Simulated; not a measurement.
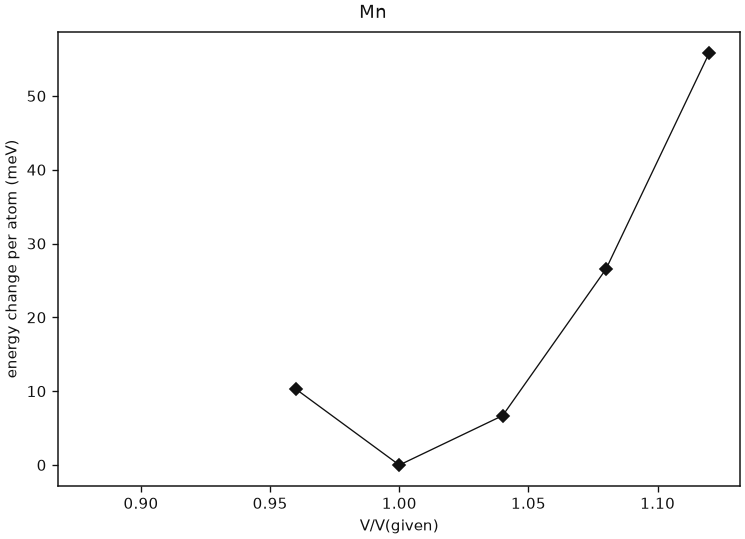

The picture above shows the energy change per atom against V/V(given) for Mn, space group I4/mmm (No. 139).

The given structure:
```cif
data_structure
_symmetry_space_group_name_H-M 'P 1'
_symmetry_Int_Tables_number 1
_cell_length_a 2.6044
_cell_length_b 2.6044
_cell_length_c 3.5232
_cell_angle_alpha 90.000
_cell_angle_beta 90.000
_cell_angle_gamma 90.000
_cell_volume 23.90
loop_
_atom_site_label
_atom_site_type_symbol
_atom_site_fract_x
_atom_site_fract_y
_atom_site_fract_z
_atom_site_occupancy
Mn1 Mn 0.00000 0.00000 0.00000 1
Mn2 Mn 0.50000 0.50000 0.50000 1
```

Calculation: plane-wave DFT, scalar-relativistic PAW made under PBE with cores redone for the functional, no dispersion; the given relaxed cell is scaled uniformly, energy at zero smearing counts from the unscaled cell, pressure at the given Fermi-Dirac smearing is positive in compression. Level: BLYP, spin-polarised. The state reached is antiferromagnetic.

wave cutoff 420 eV; smearing width 0.05 eV; k mesh 14×14×10.

V(given) is 11.95 Å³/atom.

The points at V/V(given) 0.88 and 0.92 are left out of the plot. What values does the calculation give there?

```json
{"V/V(given)": "0.88", "energy change per atom (meV)": "92.22"}
{"V/V(given)": "0.92", "energy change per atom (meV)": "39.97"}
```

Keep in mind: search for a lower magnetic state is off.

Time and hardware: 7 timed runs behind this (BLYP equation of state; inputs of 2 atoms) needed 2.6 to 6.2 s of wall time each (median 3.7 s), on 2 threads of Intel Xeon 6975P-C (Granite Rapids). Launch command: `dft run input.yaml --threads 2 --pin off --max-ram 5120MiB --backend cpu --events-out ev --progress --plain --runs-dir out`. The hosts were shared, so the times are rough. The program was a development build.
